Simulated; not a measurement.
Here is a crystal structure:

```
CELL_PARAMETERS angstrom
6.11139 0.00000 0.00000
0.00000 6.11139 0.00000
0.00000 0.00000 6.11139
ATOMIC_POSITIONS crystal
Er 0.50000 0.00000 0.00000
Sb 0.00000 0.00000 0.00000
Er 0.50000 0.50000 0.50000
Sb 0.00000 0.50000 0.50000
Er 0.00000 0.00000 0.50000
Sb 0.50000 0.00000 0.50000
Er 0.00000 0.50000 0.00000
Sb 0.50000 0.50000 0.00000
```

What does this file describe?

The structure is one of ErSb. The symmetry is that of Fm-3m (No. 225), on a face-centred cubic lattice. Its structure type: rock salt (NaCl type). Counting shared atoms by their share gives 4 Er, 4 Sb, or 8 atoms. Er is linked to six Sb in an octahedral arrangement at 3.06 Å. About every Sb there are six Er in an octahedral arrangement at 3.06 Å. The bonds build a three-dimensional framework.

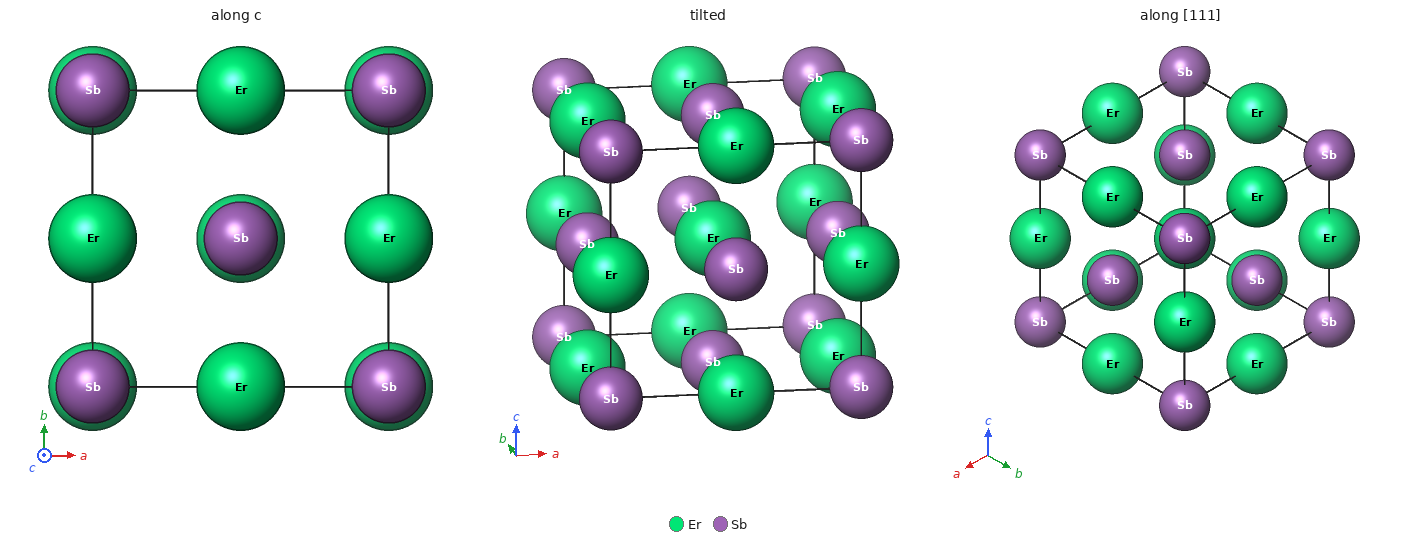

The crystal in a spheres-only representation, seen along the c axis, slightly off an axis and along [111]. The lines enclose the conventional unit cell; boundary atoms appear with their images.

Its origin is a structure type known for this compound. The cell was then strained or its atoms displaced on purpose. A calculation with the program used it as input.

Cost: the PBE+U single point behind this (2 atoms in its input) needed 9.3 s on 2 threads of Arm Neoverse V2, with a peak memory of 0.51 GiB. Command: `dft run input.yaml --threads 2 --pin off --max-ram 2662MiB --backend cpu --events-out ev --progress --plain --runs-dir out`. The host was shared, and the program was a development build.
